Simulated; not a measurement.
GaN (space group P6_3mc, No. 186): coordinates from a relaxation with the program, DFT, PBEsol, plane waves, PAW; the starting structure was generated, so it need not be a known form of this composition.

```cif
data_structure
_symmetry_space_group_name_H-M 'P6_3mc'
_symmetry_Int_Tables_number 186
_cell_length_a 3.1826
_cell_length_b 3.1826
_cell_length_c 5.1854
_cell_angle_alpha 90.000
_cell_angle_beta 90.000
_cell_angle_gamma 120.000
_cell_volume 45.49
loop_
_atom_site_label
_atom_site_type_symbol
_atom_site_symmetry_multiplicity
_atom_site_Wyckoff_symbol
_atom_site_fract_x
_atom_site_fract_y
_atom_site_fract_z
_atom_site_occupancy
Ga1 Ga 2 b 0.33333 0.66667 0.99920 1
N1 N 2 b 0.33333 0.66667 0.37580 1
```

Describe the stacking along c, with columns A (0, 0), B (1/3, 2/3), C (2/3, 1/3) of the hexagonal mesh.

Ga(B) – N(B) – Ga(C) – N(C) (four layers in 5.19 Å).

N layers alone: BC, the hexagonal close-packed type.

Ga: two tetrahedral sites, counted in one hexagonal cell.

Polytype symbol 2H, the symbol of a tetrahedral polytype (number of double layers in the repeat and lattice).

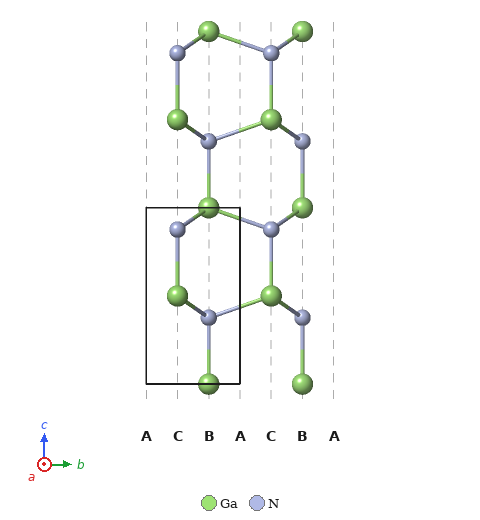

The picture looks along a close-packed row of the hexagonal mesh; c points upwards. The dashed lines mark the three columns A (0, 0), B (1/3, 2/3) and C (2/3, 1/3). The sequence starts with the first layer at or above the cell's origin.

The PBEsol relaxation behind this (4 atoms in its input) needed 12 s (wall time) on 4 threads of Arm Neoverse V1, with a peak memory of 0.4 GiB. Command: `dft run input.yaml --threads 4 --pin off --max-ram 7372MiB --backend cpu --events-out ev --progress --plain --runs-dir out`. The host was shared, and the program was a development build.
